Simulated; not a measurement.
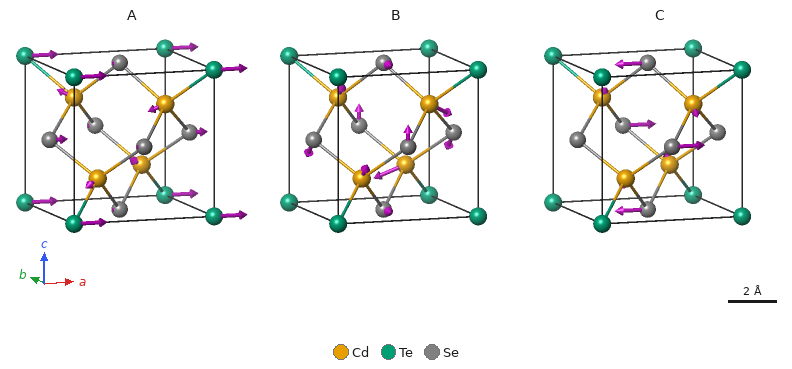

Three optical modes of a crystal of Cd₄TeSe₃ (a generated structure) at the zone centre, in no order (one member of each degenerate set). The purple arrows are the displacements of the atoms (eigenvector over the root of the mass), of arbitrary overall length and sign. A ball-and-stick model of the cell of the calculation, seen slightly off an axis.

Computed with an electronic-structure code, DFT PBE, scalar-relativistic, plane waves, PAW. (plane-wave cutoff 420 eV; k-point mesh 6 × 6 × 6; occupations fixed; no spin polarisation)

Frequencies are those without the non-analytic (LO–TO) term.

**Rank the modes by frequency, softest first.**

B (40 cm⁻¹), A (141 cm⁻¹), C (163 cm⁻¹). B, T₁: The Te atoms stay at rest; atoms of one kind move against one another, with no net shift of any sublattice; it mainly bends the Cd–Te, Cd–Se bonds; the kinetic energy is shared as Cd 75 %, Se 25 %. A, T₂: The kinetic energy is shared as Te 57 %, Cd 36 %, Se 7 %. C, T₁: The Te atoms stay at rest; atoms of one kind move against one another, with no net shift of any sublattice; it stretches short Cd–Se bonds (2.70 Å); the kinetic energy is shared as Se 75 %, Cd 25 %.

The PBE phonon run behind this took 7.8 min of wall time on 4 threads of Intel Xeon 6975P-C (Granite Rapids), with a peak memory of 6.7 GiB. The command was `dft run input.yaml --threads 4 --pin off --max-ram 8192MiB --backend cpu --events-out ev --progress --plain --runs-dir out`. The host was shared, so the time is rough. The program was a development build.
